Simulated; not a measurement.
Input of the run:

```
crystal:
  lattice:
    - [5.7183327145, -1.5626741316, -0.0291830783]
    - [5.7183327145, 1.5626741316, -0.0291830783]
    - [-2.5346296041, 0.0, 4.7797275683]
  atoms:
    - { symbol: Al, position: [0.000224299, 0.000224299, 0.3341206917] }
    - { symbol: Al, position: [0.2513558501, 0.2513558501, 0.9178269416] }
    - { symbol: "N", position: [0.8116794606, 0.8116794606, 0.1385861937] }
    - { symbol: "N", position: [0.0619429973, 0.0619429973, 0.7278334459] }
    - { symbol: Al, position: [0.5026442902, 0.5026442902, 0.8352273208] }
    - { symbol: Ga, position: [0.7505460491, 0.7505460491, 0.4177584601] }
    - { symbol: "N", position: [0.3148044649, 0.3148044649, 0.6544674794] }
    - { symbol: "N", position: [0.5568025886, 0.5568025886, 0.2241794667] }
kpoints:
  mp_grid: { grid: [8, 8, 6] }
  band_path:
    path:
      - [[0.0, 0.0, 0.0], [-0.2740497408528, 0.2740497408528, -4.119425492085e-19]]
      - [[0.2740497408528, 0.7259502591472, 4.485435236602e-17], [0.5, 0.5, 4.485435236602e-17], [0.0, 0.0, 0.0], [0.5, 0.5, -0.5], [0.250002841061, 0.749997158939, -0.5]]
      - [[-0.250002841061, 0.250002841061, -0.5], [3.083822878158e-19, 3.083822878158e-19, -0.5], [0.0, 0.0, 0.0]]
      - [[4.338510478094e-17, 0.5, -0.5], [0.0, 0.0, 0.0], [4.721806973461e-17, 0.5, 2.242717618301e-17]]
    npoints: 10
hamiltonian:
  xc: pbe
scf:
  occupations: { method: fermi_dirac, width: 0.02 }
  n_extra_bands: 6
output:
  forces: true
  stress: true
  eigenvalues: true
  write_density: true
  write_potential: true
  elf: true
  volumetric_format: npy
```

System: Al3GaN4 (ordered alloy on wurtzite lattice), space group Cm (No. 8), 8 atoms in the primitive cell, relaxed with r2SCAN.

Computed with an electronic-structure code: PBE, built-in PAW set, no spin polarisation, no spin-orbit coupling, 8×8×6 k mesh, 420 eV cutoff.

Predict the main features of the density of states.

There is a gap; over the k points computed it is 3.54 eV (direct to within 0.02 eV). Within the window shown, the tallest peak of the filled states lies 1.1 eV under the valence-band top, at about 7.4 states per eV and cell.

LDA, GGA and most meta-GGA functionals understate gaps. The cell is at 5 GPa in this functional. The cell was built by a generator and needn't be a form met in nature.

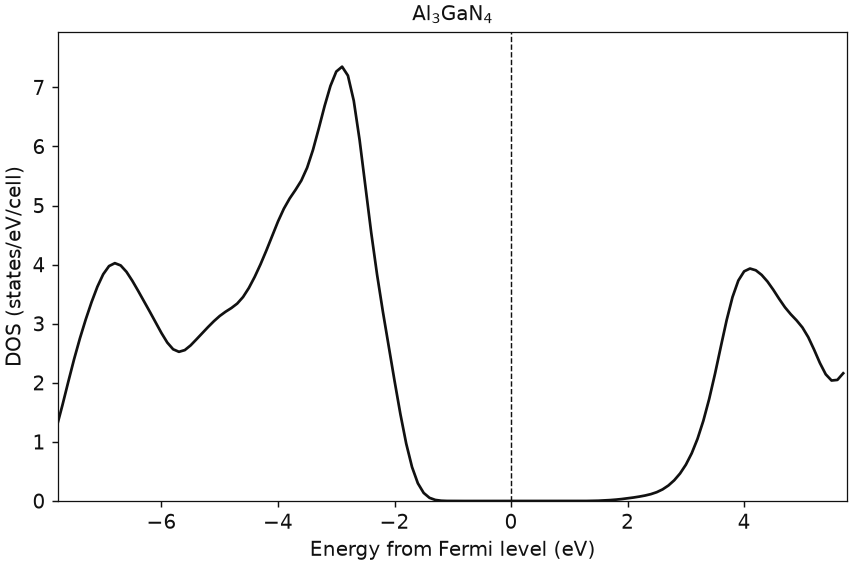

Density of states. Energies are counted from the Fermi level. The DOS curve is built from the levels of the k mesh with Gaussians 0.55 eV wide, which also blur the band edges; ripples of that width can come from the mesh.

Time and hardware: the PBE band structure behind this (8 atoms in its input) needed 16 s of wall time on 4 threads of AMD EPYC 7R43 (Zen 3). The command was `dft run input.yaml --threads 4 --pin off --max-ram 6451MiB --backend cpu --events-out ev --progress --plain --runs-dir out`. The host was shared with other jobs. The program was a development build.
